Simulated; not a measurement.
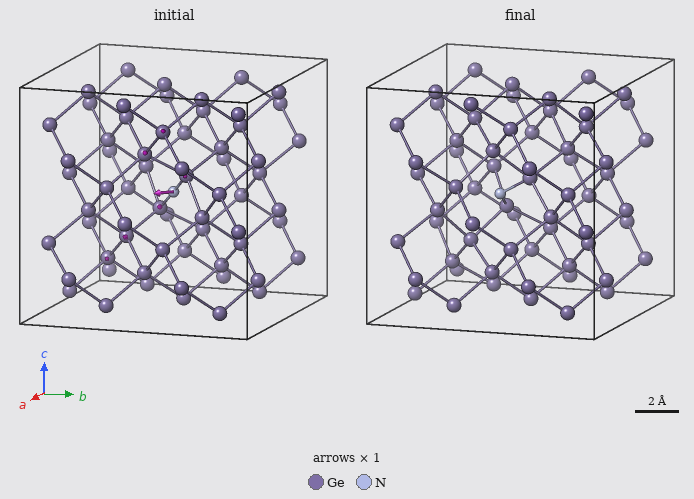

The structure of a defect cell of composition Ge$_{64}$N (cell charge −1) before (left) and after (right) a relaxation, at one scale. The purple arrows give the displacements, at their true length.

Style: ball-and-stick. Shown: the cell of the calculation (origin shifted), slightly off an axis.

Computed with DFT, PBEsol, PAW, plane waves. Settings: plane-wave cutoff 420 eV; k-point mesh 1 × 1 × 1; mesh shifted by (0.25, 0.25, 0.25); collinear spin; atoms relaxed in a fixed cell; force threshold 0.03 eV/Å; at most 80 steps.

> What changed between the two?

The N atom moves most: 1.06 Å along [1 −1 0]. By element the largest moves are N 1.06 Å, Ge 0.30 Å. The cell stays as it was. Some distances before and after: Ge–Ge 2.348 → 2.465 Å, Ge–Ge 2.328 → 2.427 Å, Ge–Ge 2.309 → 2.396 Å, Ge–Ge 2.471 → 2.398 Å. Bond angles that change, for instance: Ge–N–Ge 178.9° → 116.9°, Ge–Ge–N 96.3° → 126.4°, Ge–Ge–N 97.1° → 126.5°. After 10 geometry steps the energy has fallen by 1.855 eV per cell of the calculation. Largest force component: 1 eV/Å at the start, 0.017 eV/Å at the end. The program noted that the starting moments weren't kept. The run took 17 s on 1 × NVIDIA GB200 with 8 threads of Arm Neoverse-V2, peak memory 2.1 GiB.

Limits of the set-up: the cell is charged, on a uniform background, and energies carry no finite-size correction.
